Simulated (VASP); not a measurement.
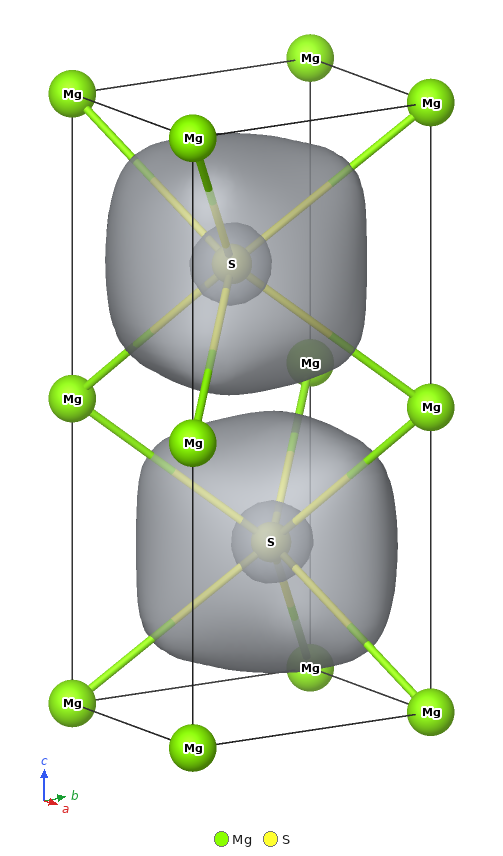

MgS. Isosurface of the electron localisation function at 0.65 (grey), seen at an oblique angle. Only the valence region is drawn (cores and ρ < 0.01 e/Å³ removed). Sticks mark near contacts.

Space group P6₃/mmc; a generated structure, not necessarily the stable one.

Level of theory: VASP, Kohn-Sham DFT of a periodic cell, PBE, VASP PAW PBE potentials, recommended.

```yaml
crystal:
  lattice:
    - [3.66590, 0.00000, 0.00000]
    - [-1.83295, 3.17476, 0.00000]
    - [0.00000, 0.00000, 6.17897]
  atoms:
    - { symbol: Mg, position: [0.00000, 0.00000, 0.00000] }
    - { symbol: Mg, position: [0.00000, 0.00000, 0.50000] }
    - { symbol: S, position: [0.33333, 0.66667, 0.25000] }
    - { symbol: S, position: [0.66667, 0.33333, 0.75000] }
```

**Identify the bonds, lone pairs and shells in this picture.**

The surface consists of two regions wrapped around S (the valence shell of each), counted in one cell of 4 atoms. Regions shared between cells count once.

Values along some short contacts:
Mg–S (2.62 Å): the ELF peaks at about 0.90 in the valence shell of S, 0.9 Å from its nucleus, and falls to about 0.30 next to Mg (a largely ionic contact).

**Does the calculation make it a metal, or give it a gap?**

It is gapped, with a Kohn–Sham gap of 3.4 eV on the k-point mesh (the band edges may lie off the mesh, which would make the gap smaller).

Cost: the PBE single point behind this (4 atoms in its input) needed 21 s of wall time on one MPI rank of Intel Xeon 6975P-C (Granite Rapids). Command: `mpirun -np 1 vasp_std > vasp.out`. The host was shared with other jobs, which can slow a run.
